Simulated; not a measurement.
System: La₂O₃, space group P-3m1 (No. 164) (cell built by us, not taken from a database).

The given structure:
```
CELL_PARAMETERS angstrom
3.90600 0.00000 0.00000
-1.95300 3.38270 0.00000
0.00000 0.00000 6.04095
ATOMIC_POSITIONS crystal
La 0.66667 0.33333 0.75462
La 0.33333 0.66667 0.24538
O 0.66667 0.33333 0.35401
O 0.33333 0.66667 0.64599
O 0.00000 0.00000 0.00000
```

Calculation: Born effective charges by linear response at the zone centre, in units of the proton charge, Cartesian axes of the given cell; DFT, PBEsol, plane waves, PAW. Level: PBEsol, no spin polarisation.

```csv
setting,value
periodic directions,3
potentials,PAW
wave cutoff,420 eV
k mesh,6×6×4
```

Describe the result: the mean Born effective charge of each atom. The cases: La 1; La 2; O 1; O 2; O 3.

La 1 and La 2 share the largest size, 4.10 e, and the charges add up to 0.00 e. La 1 and La 2 are equally anisotropic; for La 1: its diagonal components run from 3.86 to 4.22 e.

| atom | mean Born effective charge (e) | Born charge xx (e) | Born charge zz (e) |
| --- | --- | --- | --- |
| La 1 | 4.10 | 4.222 | 3.856 |
| La 2 | 4.10 | 4.222 | 3.856 |
| O 1 | −2.76 | −2.860 | −2.564 |
| O 2 | −2.76 | −2.860 | −2.564 |
| O 3 | −2.68 | −2.725 | −2.584 |

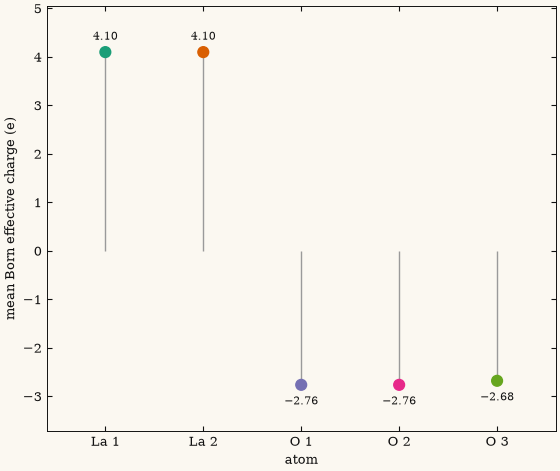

Limits of the calculation: empty bands loosely converged; reference bands not vouched for.

The PBEsol phonon run behind this needed 25 s of wall time on one NVIDIA H100 GPU, with 2 threads of AMD EPYC 7R13 (Zen 3). The host was shared, and the program was a development build.
